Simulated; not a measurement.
Ca₂As₃

```cif
data_structure
_symmetry_space_group_name_H-M 'P 1'
_symmetry_Int_Tables_number 1
_cell_length_a 4.3296
_cell_length_b 4.3296
_cell_length_c 8.3870
_cell_angle_alpha 90.000
_cell_angle_beta 90.000
_cell_angle_gamma 120.000
_cell_volume 136.15
loop_
_atom_site_label
_atom_site_type_symbol
_atom_site_fract_x
_atom_site_fract_y
_atom_site_fract_z
_atom_site_occupancy
Ca1 Ca 0.33333 0.66667 0.17787 1
Ca2 Ca 0.66667 0.33333 0.82213 1
As1 As 0.00000 0.00000 0.00000 1
As2 As 0.33333 0.66667 0.54938 1
As3 As 0.66667 0.33333 0.45062 1
```

Space group P-3m1; started from the A-type sesquioxide_164 prototype, which need not be the ambient phase; computed without spin polarisation.

Computed with DFT PBE, scalar-relativistic, plane waves, PAW.

The density is the valence pseudo-density of a PAW calculation; it isn't the true density close to the nuclei.

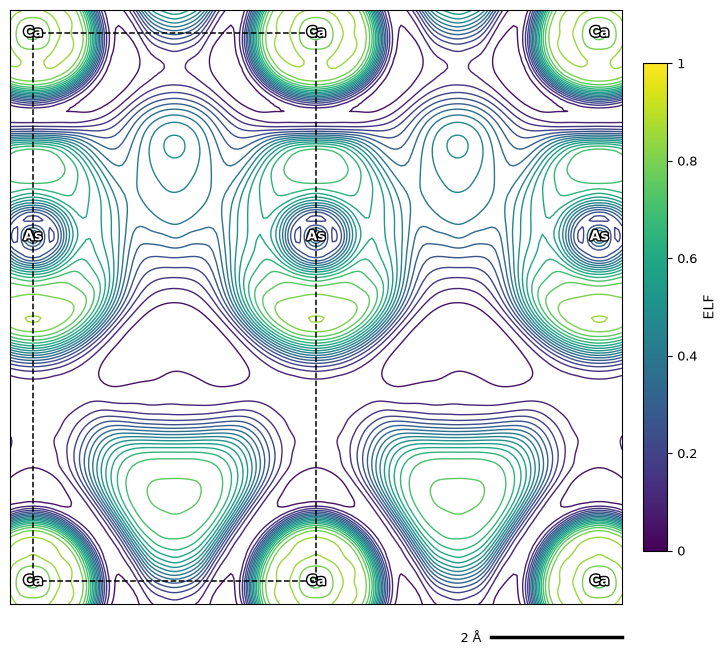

Figure 1. ELF on the (100) plane of the conventional cell.

What does the map show?

- The section cuts through Ca and As sites.
- Ca–As (3.12 Å): the ELF peaks at about 0.75 in the valence shell of As, 1.2 Å from its nucleus, and is about 0.35 at the midpoint.
- The features right at Ca lie inside the PAW spheres, where the map follows smoothed inner orbitals and isn't to be read closely.

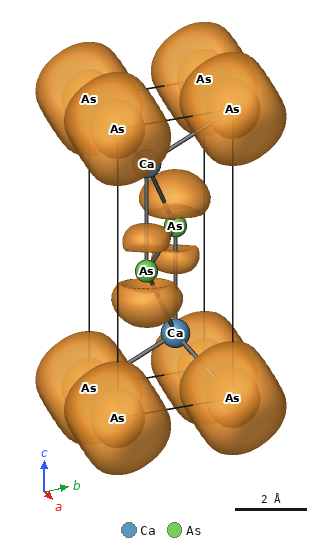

Figure 2. Isosurface of the electron localisation function at 0.65 (orange), seen slightly off an axis. Core shells and regions of very low density are left out. Sticks mark near contacts.

Describe the localisation domains.

The ELF exceeds this value in two lobes of the valence shell of As pointing towards Ca and three regions wrapped around As (the valence shell of each), counted in one cell of 5 atoms. Any copies at cell faces, edges or corners count once.


As–As (2.63 Å): the ELF peaks at about 0.60 between the atoms. Ca–As (2.91 Å): the ELF peaks at about 0.75 in the valence shell of As, 1.2 Å from its nucleus, and is about 0.40 at the midpoint.

Does the calculation give a band gap?

It has no gap at the Fermi level at this level of theory.

Cost: the PBE cell relaxation behind this (5 atoms in its input) took 65 s of wall time on one thread of Intel Xeon 6975P-C (Granite Rapids), with a peak memory of 0.71 GiB. Command: `dft run input.yaml --threads 1 --pin off --max-ram 2560MiB --backend cpu --events-out ev --progress --plain --runs-dir out`. The host was shared, and the program was a development build.
